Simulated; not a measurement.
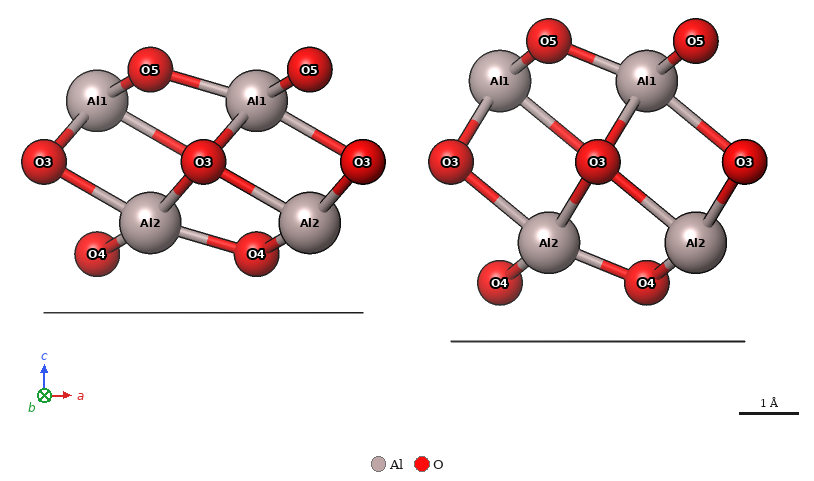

Two geometries of a free-standing layer of Al2O3 (a generated structure, set up in P-3m1) (coarse preliminary run), drawn at one scale. One is the start of a relaxation, the other its converged end. The picture is a ball-and-stick view of the 2 × 2 repeat of the cell, outlined in the plane, without the vacuum, seen along the b axis.

All numbers below come from an electronic-structure code, DFT PBE, scalar-relativistic, plane waves, PAW. (plane-wave cutoff 420 eV; k-point mesh 6 × 6 × 1; occupations gaussian; smearing width 0.1 eV; no spin polarisation; cell and atoms relaxed; force threshold 0.04 eV/Å; at most 70 steps)

Which one is relaxed?

Answer. The right one is the relaxed one. Over 6 accepted moves (8 points after the start) the energy falls by 2.185 eV per cell of the calculation. The largest force component goes from 2 to 0.011 eV/Å. The SCF was repeated twice at an unchanged geometry on a basis and grid sized afresh for the cell, which shifted the energy by 14.0 meV per cell of the calculation at most. The largest moves, 0.49 Å, are those of O4 and O5. O4 goes along the normal (−c). Largest moves by element: O 0.49 Å, Al 0.34 Å. In the plane the drawn cell goes a 6.271 → 5.776 Å (−7.9 %), b 6.271 → 5.776 Å (−7.9 %). Some distances before and after: Al1–O5 1.887 → 1.801 Å, Al1–O3 2.088 → 2.162 Å. Among the angles between lasting bonds that change: Al1–O3–Al2 82.7° → 96.2°, Al1–O3–Al1 97.3° → 83.8°, O3–Al2–O3 97.3° → 83.8°. The program noted that it reset the height of the cell.

The PBE cell relaxation behind this (5 atoms in its input) took 37 s on one thread of Intel Xeon Platinum 8259CL (Skylake/Cascade Lake), with a peak memory of 0.57 GiB. The command was `dft run input.yaml --threads 1 --pin off --max-ram 2048MiB --backend cpu --events-out ev --progress --plain --runs-dir out`. The host was shared with other jobs. The program was a development build.
